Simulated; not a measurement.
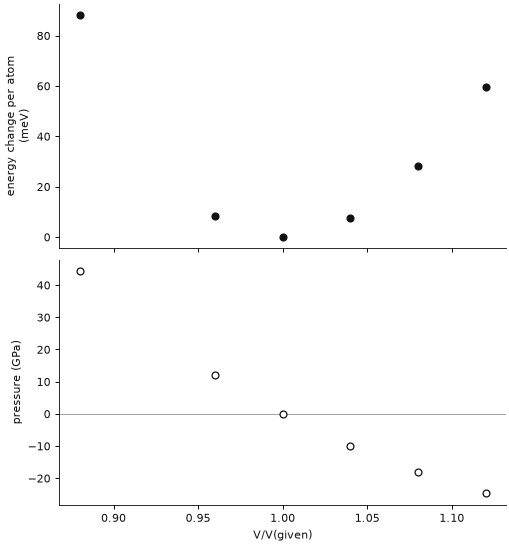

Plotted: energy change per atom and pressure against V/V(given) for B, space group Fm-3m (No. 225).

Cell as given: a = 2.027 Å, b = 2.027 Å, c = 2.027 Å, α = 60.00°, β = 60.00°, γ = 60.00°; 1 atom.

Calculation: plane-wave DFT, scalar-relativistic PAW made under PBE with cores redone for the functional, no dispersion; the given relaxed cell is scaled uniformly, energy at zero smearing counts from the unscaled cell, pressure at the given Fermi-Dirac smearing is positive in compression. Level: PBE, no spin polarisation.

wave cutoff 420 eV; smearing width 0.1 eV; k mesh 21×21×21.

V(given) is 5.89 Å³/atom.

The point at V/V(given) 0.92 is left out of the plot. What does the calculation give there?

| V/V(given) | energy change per atom (meV) | pressure (GPa) |
| --- | --- | --- |
| 0.92 | 36.61 | 26.66 |

Timing: 7 timed runs behind this (PBE equation of state) needed 1.2 to 1.9 s of wall time each (median 1.6 s), on one thread (processor not recorded). The program was a development build.
